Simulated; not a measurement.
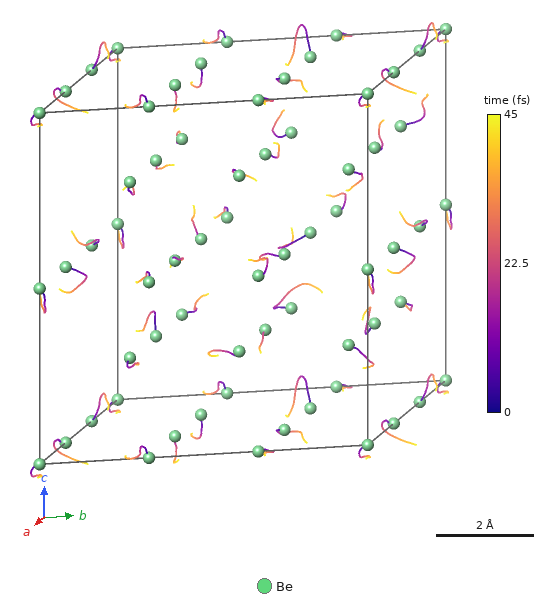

First-principles dynamics of a 36-atom cell of Be, 45 fs long. The cell was cut from the hcp crystal. Lines trace each atom's path, coloured by time; spheres stand at the starting positions. Seen slightly off an axis in the simulation cell.

Level of theory: DFT PBE, scalar-relativistic, plane waves, PAW. Run with plane-wave cutoff 420 eV; k-point mesh 2 × 2 × 2; Fermi-Dirac smearing 0.36 eV; volume 1.1 times that of the reference cell; Langevin thermostat (NVT); set temperature 4200 K; time step 0.75 fs; friction 0.02 per fs.

What do the traces tell about the motion?

Answer. In the second half of the run the atoms are, in the root-mean-square, this far from where they began (common drift taken out): Be 0.50 Å. The run lasts only 45 fs, too short to tell vibration from diffusion.

Limits of the set-up: the k-point mesh may be coarse for a cell with partly filled bands.

The run took 6.9 min on 1 thread of Arm Neoverse V2, with other jobs on the host, peak memory 0.68 GiB.
